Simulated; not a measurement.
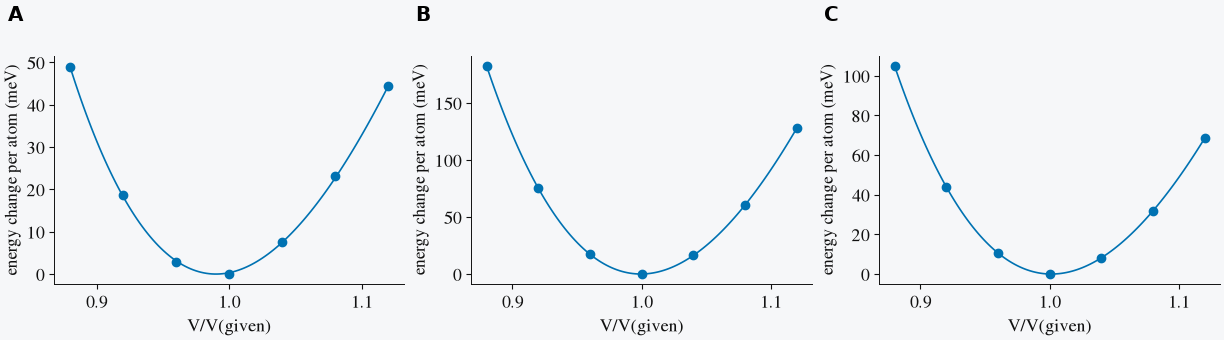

Each panel shows the energy change per atom against V/V(given) for one of these solids: Ta, P6/mmm (No. 191), 19.0 Å³/atom; V, Pm-3m (No. 221), 15.1 Å³/atom; Zr, Fd-3m (No. 227), 32.3 Å³/atom.

How it was computed, with an electronic-structure code: plane-wave DFT, scalar-relativistic PAW made under PBE with cores redone for the functional, no dispersion; the given relaxed cell is scaled uniformly, energy at zero smearing counts from the unscaled cell, pressure at the given Fermi-Dirac smearing is positive in compression. Level: RPBE, no spin polarisation.

> Match the panels to the solids.

A is Zr (energy change per atom from 0.00 meV to 48.83 meV, V0 32.02 Å³/atom, B0 32.2 GPa); B is Ta (energy change per atom from 0 meV to 182 meV, V0 18.98 Å³/atom, B0 177 GPa); C is V (energy change per atom from 0 meV to 105 meV, V0 15.09 Å³/atom, B0 124 GPa).

Time and hardware: 21 timed runs behind this (RPBE equation of state) took 0.83 to 3.4 s of wall time each (median 2.1 s), on 2 threads of Arm Neoverse V2 or Intel Xeon Platinum 8259CL (Skylake/Cascade Lake), where recorded. Some hosts were shared, and the program was a development build.
